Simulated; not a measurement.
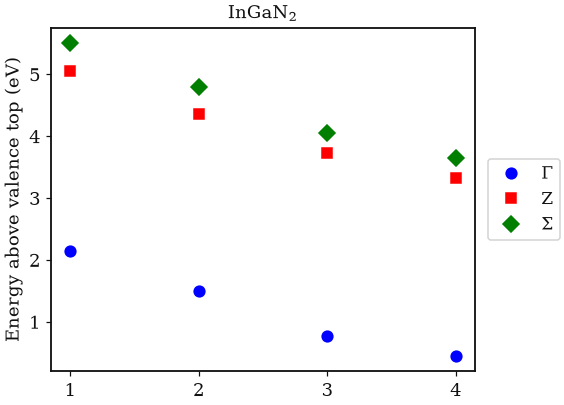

Lowest conduction level at each named k point, counted from the valence-band top at Γ, by several methods on one cell of chalcopyrite-type InGaN2, space group I-42d, 8 atoms in the primitive cell, relaxed with r2SCAN; a = 4.771 Å, c = 9.365 Å (tetragonal axes). All runs are without spin-orbit coupling and carry no moments. In reduced coordinates of the cell that was run, Z is (0.5, 0.5, −0.5) and Σ is (−0.315, 0.315, 0.315). The cell is at 5 GPa in PBE.

### Which column is which method? They are PBE, r2SCAN, PBE0 and HSE06.

1 is PBE0; 2 is HSE06; 3 is r2SCAN; 4 is PBE.

| method | program | Γ (eV) | Z (eV) | Σ (eV) |
| --- | --- | --- | --- | --- |
| PBE | unnamed code | 0.45 | 3.33 | 3.64 |
| r2SCAN | unnamed code | 0.77 | 3.72 | 4.05 |
| HSE06 | unnamed code | 1.50 | 4.36 | 4.79 |
| PBE0 | unnamed code | 2.15 | 5.06 | 5.50 |

### Does HSE06 shift these levels rigidly from PBE?

The shifts are +1.05 eV at Γ, +1.03 eV at Z and +1.15 eV at Σ, and at points that aren't plotted +1.28 eV (X), +1.29 eV (N), +1.32 eV (P) and +1.29 eV (Y): over the named points that both runs hold, a spread of 0.29 eV on a mean of 1.20 eV, so one shift describes them only roughly.

Settings. PBE: built-in PAW set, 8×8×8 k mesh, 420 eV cutoff, Fermi-Dirac smearing of 0.02 eV. r2SCAN: built-in PAW set, 8×8×8 k mesh, 500 eV cutoff, fixed occupations. HSE06: built-in PAW set, 4×4×4 k mesh, 420 eV cutoff, fixed occupations. PBE0: built-in PAW set, 4×4×4 k mesh, 420 eV cutoff, fixed occupations.

The cell was built by a generator and needn't be a form met in nature. r2SCAN, HSE06 and PBE0: the PAW data sets were made with another functional. LDA, GGA and most meta-GGA functionals understate gaps. HSE06 and PBE0: the k mesh is coarse, so the values aren't converged, least of all with exact exchange. In reduced coordinates of the cell that was run, X is (0, 0, 0.5), N is (0, 0.5, 0), P is (0.25, 0.25, 0.25) and Y is (−0.13, 0.13, 0.5).

Wall-clock times with 8 atoms in the input: PBE band structure, 5.7 s; r2SCAN single point, 7 s; HSE06 single point, 50 s; PBE0 single point, 51 s. They ran on 4 threads of Intel Xeon 6975P-C (Granite Rapids). Launch command: `dft run input.yaml --threads 4 --pin off --max-ram 6451MiB --backend cpu --events-out ev --progress --plain --runs-dir out`. The times give a sense of scale, and aren't a controlled comparison. The hosts were shared with other jobs. The program was a development build.
